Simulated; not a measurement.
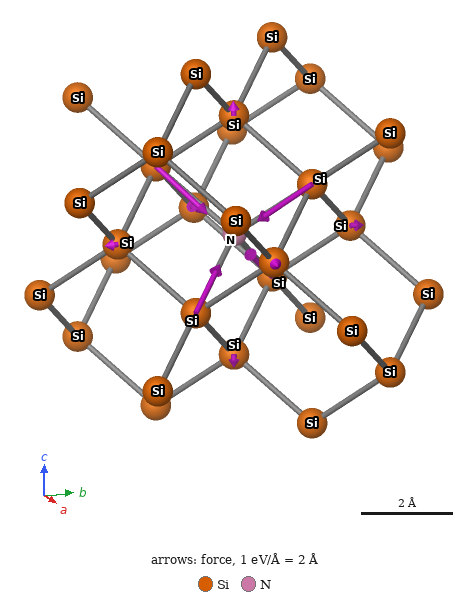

Starting geometry of a defect cell of composition Si₁₆N with the computed forces as purple arrows. The picture is a ball-and-stick view of the atoms within 5.8 Å of the atom that moves most (axes of the conventional cell (4 times the calculation's cell) (origin shifted)), seen slightly off an axis. Lengths and directions refer to the drawn axes.

It is an interstitial N in diamond Si. The run prepares the start of a later molecular dynamics calculation, from a guessed geometry.

The calculation used DFT PBE-D3(BJ), scalar-relativistic, plane waves, PAW.

Input
```yaml
accuracy: low
crystal:
  lattice:
    - [0.0, 5.43, 5.43]
    - [5.43, 0.0, 5.43]
    - [5.43, 5.43, 0.0]
  atoms:
    - { symbol: Si, position: [0.0, 0.0, 0.0] }
    - { symbol: Si, position: [0.125, 0.125, 0.125] }
    - { symbol: Si, position: [0.0, 0.0, 0.5] }
    - { symbol: Si, position: [0.125, 0.125, 0.625] }
    - { symbol: Si, position: [0.0, 0.5, 0.0] }
    - { symbol: Si, position: [0.125, 0.625, 0.125] }
    - { symbol: Si, position: [0.0, 0.5, 0.5] }
    - { symbol: Si, position: [0.125, 0.625, 0.625] }
    - { symbol: Si, position: [0.5, 0.0, 0.0] }
    - { symbol: Si, position: [0.625, 0.125, 0.125] }
    - { symbol: Si, position: [0.5, 0.0, 0.5] }
    - { symbol: Si, position: [0.625, 0.125, 0.625] }
    - { symbol: Si, position: [0.5, 0.5, 0.0] }
    - { symbol: Si, position: [0.625, 0.625, 0.125] }
    - { symbol: Si, position: [0.5, 0.5, 0.5] }
    - { symbol: Si, position: [0.625, 0.625, 0.625] }
    - { symbol: "N", position: [0.2511107, 0.2462007, 0.7544706], spin: 1.0 }
magnetization:
  spin_polarized: true
basis:
  ecutwfc: 420.0
kpoints:
  mp_grid: { grid: [2, 2, 2] }
hamiltonian:
  xc: pbe
  dispersion: d3bj
scf:
  occupations: { method: fermi_dirac, width: 0.05 }
  lower_state_search: "off"
relax:
  f_tol: 0.08
  max_steps: 25
  adjacent_minimum: "off"
```

Run as
```bash
dft run input.yaml --threads 1 --pin off --max-ram 3072MiB --backend cpu --events-out ev --progress --plain --runs-dir out
```

Is this structure relaxed? If not, where do the atoms go?

Answer. It isn't relaxed: the largest force vector, on Si2, is 0.84 eV/Å. The final displacements follow the starting forces only in part (cosine between the two patterns 0.44). The largest move is that of N17, 0.88 Å along [−1 1 1]. By element the largest moves are N 0.88 Å, Si 0.37 Å. The lattice vectors keep their values. Near-neighbour distances that change, for instance: Si8–N17 2.375 → 3.411 Å, Si4–N17 2.363 → 1.861 Å, Si12–N17 2.345 → 1.860 Å, Si2–N17 2.323 → 1.862 Å. Bond angles that change, for instance: Si4–Si11–Si12 109.5° → 85.8°, Si1–Si4–Si11 109.5° → 127.3°, Si3–Si4–Si7 109.5° → 96.1°. The energy falls by 1.613 eV per cell of the calculation in 9 geometry steps. The largest force component goes from 0.5 to 0.061 eV/Å. The program noted that the starting moments weren't kept. The run may lie on a higher electronic state than the lowest, so the end point isn't shown to be the ground-state structure. Cost: 4.1 min on 1 thread of Arm Neoverse V1, on a shared host, peak memory 0.7 GiB.

Limits of the set-up: the k-point mesh may be coarse for a cell with partly filled bands; the program's low-accuracy preset was used; the periodic images lie only 7.7 Å apart, so the values are limited by the cell's size.
